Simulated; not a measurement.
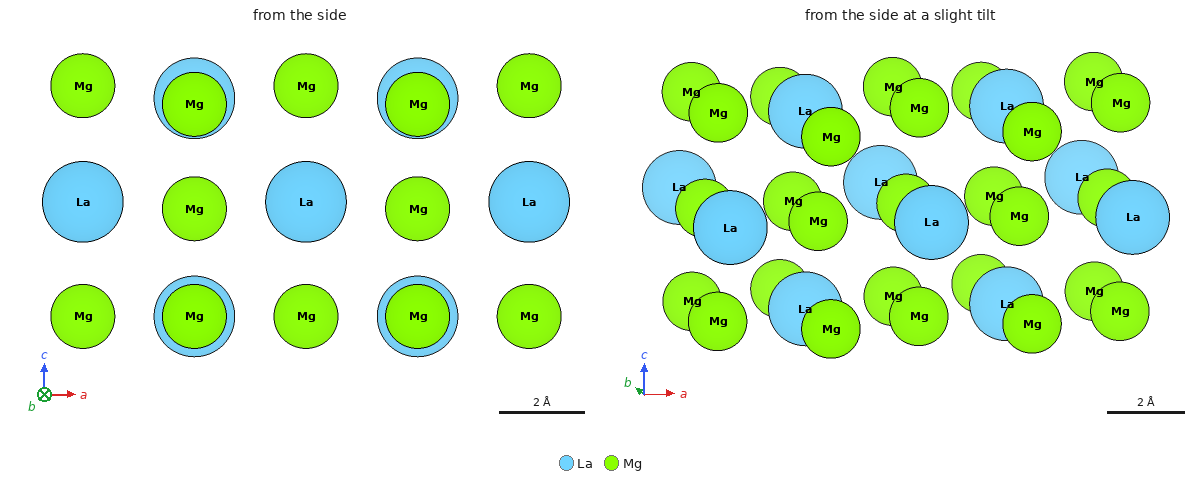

A spheres-only picture of a periodic slab, seen from the side and from the side at a slight tilt. The surface normal points up in side views; the vacuum is left out. 2×1 cells are drawn in the plane, with atoms at the edges repeated.

The cell holds 3 La, 9 Mg. The slab was cut from bulk LaMg3 (Fm-3m).

### What is the thickness of the slab?

About 5 Å from the lowest to the highest atom.

### Give the sequence of planes from the top.

Three planes: LaMg3 / LaMg3 / LaMg3.

### Which crystal face is exposed?

(1 1 0).

The calculation used DFT PBE, scalar-relativistic, plane waves, PAW, with a plane-wave cutoff of 420 eV, 6×4×1 k-mesh, Gaussian smearing of 0.1 eV, no spin polarisation.

### Predict the work functions of both surfaces.

3.54 eV at the top and 3.56 eV at the bottom.

Its origin is a structure type filled with these elements by a generator (whether the compound takes this form wasn't checked); a slab was cut from it. The atoms were relaxed in a fixed cell with the program, DFT PBE, scalar-relativistic, plane waves, PAW, but for four held in place.

Run time: the PBE relaxation behind this (12 atoms in its input) needed 2.4 min of wall time on 4 threads of Arm Neoverse V1, with a peak memory of 1.9 GiB. The command was `dft run input.yaml --threads 4 --pin off --max-ram 10240MiB --backend cpu --events-out ev --progress --plain --runs-dir out`. The host was shared, so the time is rough. The program was a development build.
